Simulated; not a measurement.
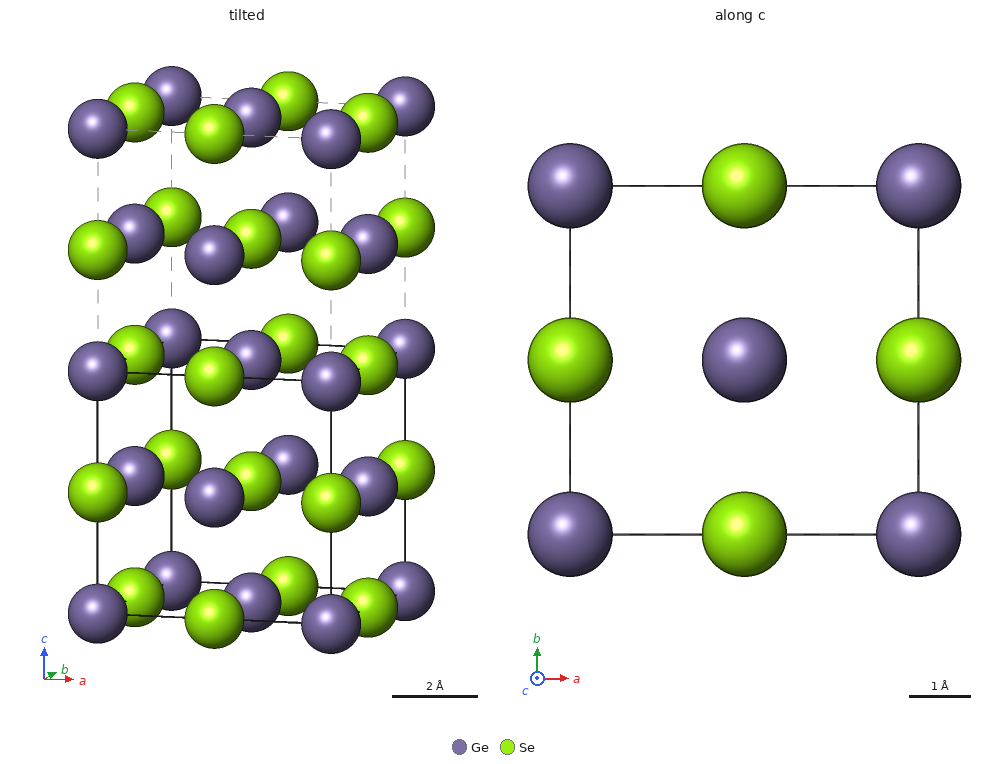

View slightly off an axis and along the c axis, drawn as a spheres-only model. Shown are 1×1×2 repeats of the conventional unit cell, one of them outlined in solid lines.

GeSe, space group Fm-3m (No. 225), a = 5.80 Å, b = 5.80 Å, c = 5.80 Å, α = 90.00°, β = 90.00°, γ = 90.00°.

Setup: DFT, r2SCAN, plane waves, PAW; a cutoff energy of 500 eV, k-points about 0.23 Å⁻¹ apart, no spin polarisation.

**Metal or not?**

A semiconductor at this level, with a gap of 0.30 eV, direct.

**Would the cell expand or shrink if it could?**

The computed pressure is -4.8 GPa (stretched: it would shrink).

The model was built from a structure type filled with these elements by a generator (whether the compound takes this form wasn't checked). The cell was then strained or its atoms displaced on purpose. It went into a calculation with the program.

At this level of theory the cell isn't at rest (stretched, at -5 GPa), so its distances can differ from those at equilibrium, the more so the softer the solid.

Run time: the r2SCAN single point behind this (2 atoms in its input) took 2 s on 4 threads (processor not recorded). Launch command: `dft run input.yaml --threads 4 --pin off --max-ram 3686MiB --backend cpu --events-out ev --progress --plain --runs-dir out`. The program was a development build.
